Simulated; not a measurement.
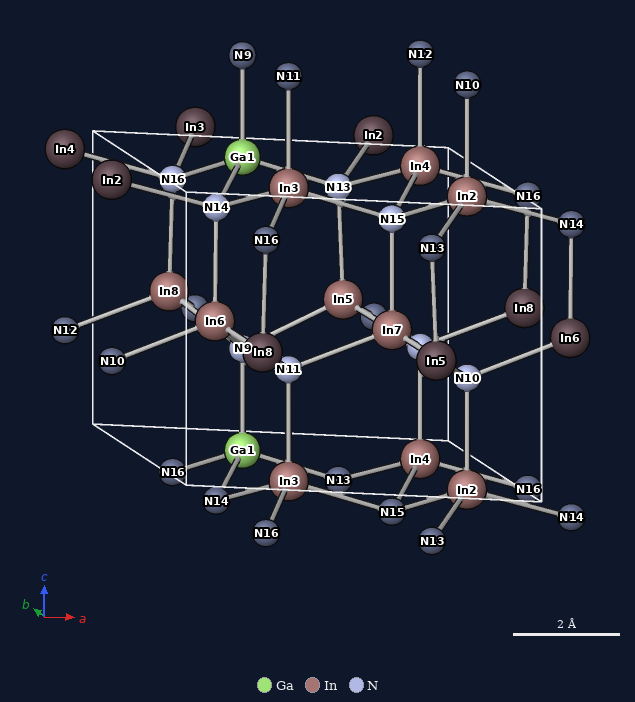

**Figure 1.** The structure (ball-and-stick view of the cell of the calculation, set on other vectors, seen slightly off an axis; neighbours outside the cell are drawn fainter; atoms are numbered from 1 in the order of the input).

## In₇GaN₈: a changed input and its effect

System: In₇GaN₈ (P3m1, 16 atoms in the cell).
Method of run 1: DFT PBEsol, scalar-relativistic, plane waves, PAW, no spin polarisation.

The structure was built on a prototype by a generator; it need not be a known phase. Text and figures count atoms from 1; the logs count them from 0 in places.

## Input file, run 1
```yaml
crystal:
  lattice:
    - [0.0, 0.0, -5.6438436722]
    - [-6.9858051749, 2.9e-09, 0.0]
    - [3.49290259, 6.0498847459, 0.0]
  atoms:
    - { symbol: Ga, position: [0.0011878968, 0.6666666667, 0.3333333333] }
    - { symbol: In, position: [0.0020313871, 0.1661129354, 0.3322258708] }
    - { symbol: In, position: [0.0020313871, 0.6677741292, 0.8338870646] }
    - { symbol: In, position: [0.0020313871, 0.1661129354, 0.8338870646] }
    - { symbol: In, position: [0.5017252878, 0.3403505236, 0.1701752618] }
    - { symbol: In, position: [0.5017252878, 0.8298247382, 0.1701752618] }
    - { symbol: In, position: [0.5020285665, 0.3333333333, 0.6666666667] }
    - { symbol: In, position: [0.5017252878, 0.8298247382, 0.6596494764] }
    - { symbol: "N", position: [0.6535428348, 0.6666666667, 0.3333333333] }
    - { symbol: "N", position: [0.6202738236, 0.1655262255, 0.3310524511] }
    - { symbol: "N", position: [0.6202738236, 0.6689475489, 0.8344737745] }
    - { symbol: "N", position: [0.6202738236, 0.1655262255, 0.8344737745] }
    - { symbol: "N", position: [0.1164352136, 0.3555489013, 0.1777744506] }
    - { symbol: "N", position: [0.1164352136, 0.8222255494, 0.1777744506] }
    - { symbol: "N", position: [0.1218435654, 0.3333333333, 0.6666666667] }
    - { symbol: "N", position: [0.1164352136, 0.8222255494, 0.6444510987] }
basis:
  ecutwfc: 420
kpoints:
  mp_grid: { grid: [6, 6, 6] }
  band_path: { path: [[0.0, 0.0, 0.0], [0.05, 0.0, 0.0]], npoints: 1 }
hamiltonian:
  xc: pbesol
scf:
  occupations: { method: gaussian, width: 0.1 }
  n_extra_bands: 11
output:
  forces: true
  stress: true
  eigenvalues: true
```

Launched with:
```bash
dft run input.yaml --threads 4 --pin off --max-ram 10240MiB --backend cpu --events-out ev --progress --plain --runs-dir out
```

Hardware: 4 threads of Intel Xeon @ 2.90GHz (Ice Lake), 192 GiB of memory available, shared host.

## Output, shortened to warnings, some set-up lines, iterations and results (run 1)
```
Basis set: ecut = 420 eV, 4669 PW (Γ), exchange–correlation on 80×96×96 points (8 copies of the dense FFT grid, shifted against one another)
Symmetry: 6 space group operations
k-points: 34 of 216 (time reversal used)
Initial density: superposition of atomic densities (neutral atoms: chi_scale 0, normalization atom), corrected by the library's trained network
[...]
SCF iter   1: F=—  HF=-45449.857335 eV  |F-HF|=—  |Δ(HF+E_count)|=         —  Δρ=1.43e-2  dr2=5.33e-1  ethr=1.77e-3  ⟨swp⟩=6.1  Hψ=10193  notcnv=0  defer=15
SCF iter   2: F=—  HF=-45449.721601 eV  |F-HF|=—  |Δ(HF+E_count)|=   1.36e-1  Δρ=2.69e-3  dr2=1.23e-2  ethr=3.70e-4  ⟨swp⟩=2.0  Hψ=4223  notcnv=0  defer=136
SCF iter   3: F=—  HF=-45449.719092 eV  |F-HF|=—  |Δ(HF+E_count)|=   2.51e-3  Δρ=1.18e-3  dr2=3.26e-3  ethr=8.56e-6  ⟨swp⟩=2.8  Hψ=5552  notcnv=0  defer=136
SCF iter   4: F=—  HF=-45449.718751 eV  |F-HF|=—  |Δ(HF+E_count)|=   3.41e-4  Δρ=4.81e-4  dr2=6.41e-4  ethr=2.27e-6  ⟨swp⟩=3.0  Hψ=5207  notcnv=0  defer=136
SCF iter   5: F=—  HF=-45449.718752 eV  |F-HF|=—  |Δ(HF+E_count)|=   1.39e-6  Δρ=2.42e-4  dr2=1.71e-4  ethr=4.45e-7  ⟨swp⟩=2.0  Hψ=5053  notcnv=0  defer=136
SCF iter   6: F=—  HF=-45449.718760 eV  |F-HF|=—  |Δ(HF+E_count)|=   7.74e-6  Δρ=6.06e-5  dr2=8.14e-6  ethr=1.19e-7  ⟨swp⟩=2.0  Hψ=3374  notcnv=0  defer=136
SCF iter   7: F=—  HF=-45449.718789 eV  |F-HF|=—  |Δ(HF+E_count)|=   2.92e-5  Δρ=2.57e-5  dr2=1.60e-6  ethr=5.65e-9  ⟨swp⟩=2.0  Hψ=5023  notcnv=0  defer=136
SCF iter   8: F=-45449.718789 eV  HF=-45449.718789 eV  |F-HF|=7.53e-8  |Δ(HF+E_count)|=   4.64e-7  Δρ=6.39e-6  dr2=8.95e-8  ethr=6.94e-11  ⟨swp⟩=10.1  Hψ=15343  notcnv=0
SCF 1 converged in 8 iterations: F = -45449.718789 eV  dr2 = 8.95e-8
NSCF: frozen V_eff on 2 k-points
SCF converged after 8 iterations
Free energy (F): -45449.718789 eV
Harris-Foulkes:  -45449.718789 eV  (|F-HF|=7.53e-8)
Internal energy: -45449.717536 eV  (E = F + TS)
E sigma→0 (E₀):  -45449.718163 eV
Entropy (-TS):   -0.001253 eV (-0.078 meV/atom)
Fermi energy:    9.525438 eV
--- Per-component energies (eV) ---
  E_band       = -29.162467
  E_kinetic    = 2858.648261
  E_local      = -10854.155027  (includes V_loc(G=0)·N_el)
  E_nonlocal   = 3389.482168
  E_hartree    = 4327.132844
  E_xc         = -2030.382733
  E_vxc        = -1355.689665  (∫ρ·V_xc dr)
  E_paw        = -31541.547411  (= ΣΔE_a)
  E_vpaw       = -2721.717720  (= ΣTr[D̂ρ^β])
  E_aug_tail   = 0.000863  (compensation charges beyond the density's cutoff)
  E_ewald      = -11601.635586
  E_core_change = 2.739086  (= ΣΔE_core)
  E_smearing   = -0.001253  (= −TS)
  E_closure    = -0.000000  (closes the sum)
  Σ components = -45449.718789   (vs F -45449.718789, Δ=0.00e0)
--- Forces (eV/Å), atoms counted from 1 ---
  atom   1  Ga     0.00000000    -0.00000000     0.00317302
  atom   2  In    -0.00000000    -0.00216383    -0.00306769
  atom   3  In    -0.00187393     0.00108192    -0.00306769
  atom   4  In     0.00187393     0.00108192    -0.00306769
  atom   5  In     0.00117497    -0.00067837     0.00007704
  atom   6  In    -0.00117497    -0.00067837     0.00007704
  atom   7  In    -0.00000000     0.00000000     0.00091294
  atom   8  In     0.00000000     0.00135674     0.00007704
  atom   9  N      0.00000000     0.00000000    -0.00324568
  atom  10  N      0.00000000     0.00032389     0.00075435
  atom  11  N      0.00028050    -0.00016195     0.00075435
  atom  12  N     -0.00028050    -0.00016195     0.00075435
  atom  13  N      0.00004198    -0.00002424     0.00123999
  atom  14  N     -0.00004198    -0.00002424     0.00123999
  atom  15  N     -0.00000000     0.00000000     0.00209383
  atom  16  N      0.00000000     0.00004848     0.00123999
  max |Σ_I F_I| component: 5.48e-5 eV/Å
--- Stress (GPa, compression-positive) ---
        0.001602       0.000000       0.000000
        0.000000       0.001602       0.000000
        0.000000       0.000000       0.002503
  P = ⅓ Tr σ = 0.0019 GPa (0.019 kbar)
```

For run 2 the input was changed thus:
```diff
-  ecutwfc: 420
+  ecutwfc: 500
-  xc: pbesol
+  xc: r2scan
```

Predict how the results change.

The total energies belong to different methods, so their difference says nothing on which is more stable or more accurate. A gap of 0.23 eV opens on the mesh, where run 1 has none. The pressure goes from 0.00 to 0.98 GPa. The largest force goes from 0.004 to 0.057 eV/Å. The functional changes from PBEsol to r2SCAN. The SCF takes 9 iterations against 8. The plane waves at Γ go from 4669 to 6087. On the same kind of shared host run 2 took about 1.7 times as long.

## Output, shortened to warnings, some set-up lines, iterations and results (run 2)
```
Basis set: ecut = 500 eV, 6087 PW (Γ), exchange–correlation on 180×216×216 points (64 copies of the dense FFT grid, shifted against one another)
Symmetry: 6 space group operations
k-points: 34 of 216 (time reversal used)
Initial density: superposition of atomic densities (neutral atoms: chi_scale 0, normalization atom), corrected by the library's trained network
[...]
SCF iter   1: F=—  HF=-46153.691287 eV  |F-HF|=—  |Δ(HF+E_count)|=         —  Δρ=9.37e-3  dr2=1.09e-1  dr2_τ=5.92e-1  ethr=1.77e-3  ⟨swp⟩=6.1  Hψ=10263  notcnv=0  defer=14
SCF iter   2: F=—  HF=-46153.891282 eV  |F-HF|=—  |Δ(HF+E_count)|=   2.00e-1  Δρ=4.96e-3  dr2=3.81e-2  dr2_τ=1.33e-3  ethr=7.54e-5  ⟨swp⟩=2.0  Hψ=5950  notcnv=0  defer=136
SCF iter   3: F=—  HF=-46153.890142 eV  |F-HF|=—  |Δ(HF+E_count)|=   1.14e-3  Δρ=2.10e-3  dr2=5.18e-3  dr2_τ=1.18e-3  ethr=2.65e-5  ⟨swp⟩=2.0  Hψ=4917  notcnv=0  defer=136
SCF iter   4: F=—  HF=-46153.889074 eV  |F-HF|=—  |Δ(HF+E_count)|=   1.07e-3  Δρ=4.57e-4  dr2=2.84e-4  dr2_τ=2.67e-5  ethr=3.60e-6  ⟨swp⟩=2.0  Hψ=4963  notcnv=0  defer=136
SCF iter   5: F=—  HF=-46153.889244 eV  |F-HF|=—  |Δ(HF+E_count)|=   1.70e-4  Δρ=1.78e-4  dr2=9.33e-5  dr2_τ=9.64e-6  ethr=1.97e-7  ⟨swp⟩=2.0  Hψ=5112  notcnv=0  defer=136
SCF iter   6: F=—  HF=-46153.889161 eV  |F-HF|=—  |Δ(HF+E_count)|=   8.36e-5  Δρ=6.63e-5  dr2=9.89e-6  dr2_τ=4.42e-7  ethr=6.48e-8  ⟨swp⟩=2.0  Hψ=5006  notcnv=0  defer=136
SCF iter   7: F=—  HF=-46153.889168 eV  |F-HF|=—  |Δ(HF+E_count)|=   7.30e-6  Δρ=2.31e-5  dr2=1.30e-6  dr2_τ=1.11e-7  ethr=6.87e-9  ⟨swp⟩=2.0  Hψ=5115  notcnv=0  defer=136
SCF iter   8: F=—  HF=-46153.889168 eV  |F-HF|=—  |Δ(HF+E_count)|=   7.87e-8  Δρ=9.89e-6  dr2=2.50e-7  dr2_τ=1.70e-8  ethr=9.00e-10  ⟨swp⟩=2.0  Hψ=4958  notcnv=0  defer=136
SCF iter   9: F=-46153.889168 eV  HF=-46153.889168 eV  |F-HF|=2.46e-9  |Δ(HF+E_count)|=   1.80e-8  Δρ=2.42e-6  dr2=1.59e-8  dr2_τ=4.77e-10  ethr=6.94e-11  ⟨swp⟩=11.0  …
SCF 1 converged in 9 iterations: F = -46153.889168 eV  dr2 = 1.59e-8
NSCF: frozen V_eff on 2 k-points
SCF converged after 9 iterations
Free energy (F): -46153.889168 eV
Harris-Foulkes:  -46153.889168 eV  (|F-HF|=2.46e-9)
Internal energy: -46153.888893 eV  (E = F + TS)
E sigma→0 (E₀):  -46153.889030 eV
Entropy (-TS):   -0.000275 eV (-0.017 meV/atom)
Fermi energy:    9.523366 eV
--- Per-component energies (eV) ---
  E_band       = -94.223517
  E_kinetic    = 2865.377709
  E_local      = -10881.386375  (includes V_loc(G=0)·N_el)
  E_nonlocal   = 3384.215382
  E_hartree    = 4365.516599
  E_xc         = -1937.365758
  E_vxc        = -1469.772032  (∫ρ·V_xc dr)
  E_paw        = -32354.480235  (= ΣΔE_a)
  E_vpaw       = -2815.677300  (= ΣTr[D̂ρ^β])
  E_aug_tail   = 0.000139  (compensation charges beyond the density's cutoff)
  E_vtau       = 91.985211  (kinetic-family band-sum trace: ∫τ·v_τ [+ j·A + Jᵃ·Aᵃ] dr)
  E_ewald      = -11601.635586
  E_core_change = 5.869234  (= ΣΔE_core)
  E_smearing   = -0.000275  (= −TS)
  E_closure    = -0.000000  (closes the sum)
  Σ components = -46153.889168   (vs F -46153.889168, Δ=0.00e0)
--- Forces (eV/Å), atoms counted from 1 ---
  atom   1  Ga     0.00000000    -0.00000000     0.01710753
  atom   2  In     0.00000000     0.00851161    -0.00522141
  atom   3  In     0.00737127    -0.00425580    -0.00522141
  atom   4  In    -0.00737127    -0.00425580    -0.00522141
  atom   5  In    -0.00395906     0.00228577    -0.02064103
  atom   6  In     0.00395906     0.00228577    -0.02064103
  atom   7  In     0.00000000     0.00000000    -0.00779677
  atom   8  In    -0.00000000    -0.00457153    -0.02064103
  atom   9  N      0.00000000    -0.00000000    -0.05668835
  atom  10  N     -0.00000000    -0.00079326     0.01330594
  atom  11  N     -0.00068699     0.00039663     0.01330594
  atom  12  N      0.00068699     0.00039663     0.01330594
  atom  13  N     -0.03514964     0.02029365     0.02282902
  atom  14  N      0.03514964     0.02029365     0.02282902
  atom  15  N     -0.00000000     0.00000000     0.01656773
  atom  16  N     -0.00000000    -0.04058731     0.02282902
  max |Σ_I F_I| component: 7.68e-6 eV/Å
--- Stress (GPa, compression-positive) ---
        1.043967       0.000000       0.000000
        0.000000       1.043967       0.000000
        0.000000       0.000000       0.856218
  P = ⅓ Tr σ = 0.9814 GPa (9.814 kbar)
```

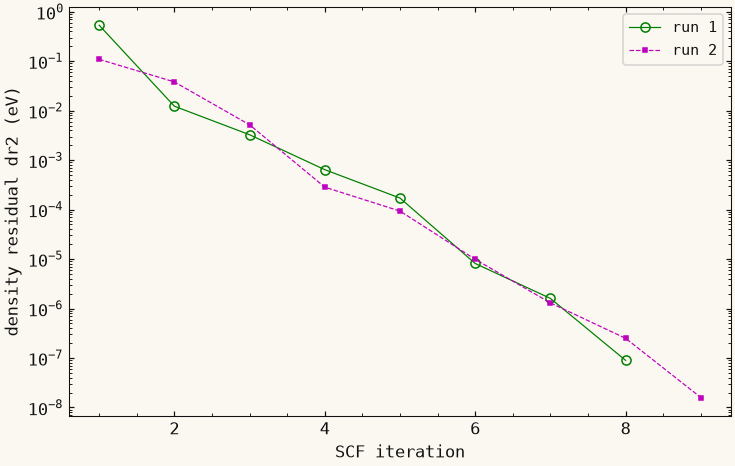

**Figure 2.** Convergence of the two runs: density residual dr2 against the SCF iteration. Run 1 takes 8 iterations in all, and run 2 takes 9.

## The two runs side by side

| quantity | run 1 | run 2 |
| --- | --- | --- |
| outcome | converged | converged |
| free energy per atom (eV) | −2840.6074 | −2884.6181 |
| gap on the mesh (eV) | 0.00 | 0.23 |
| pressure (GPa) | 0.00 | 0.98 |
| largest force (eV/Å) | 0.004 | 0.057 |
| SCF iterations | 8 | 9 |
| irreducible k-points | 34 | 34 |
| plane waves at Γ | 4669 | 6087 |
| wall time (shared host) | 25 s | 42 s |
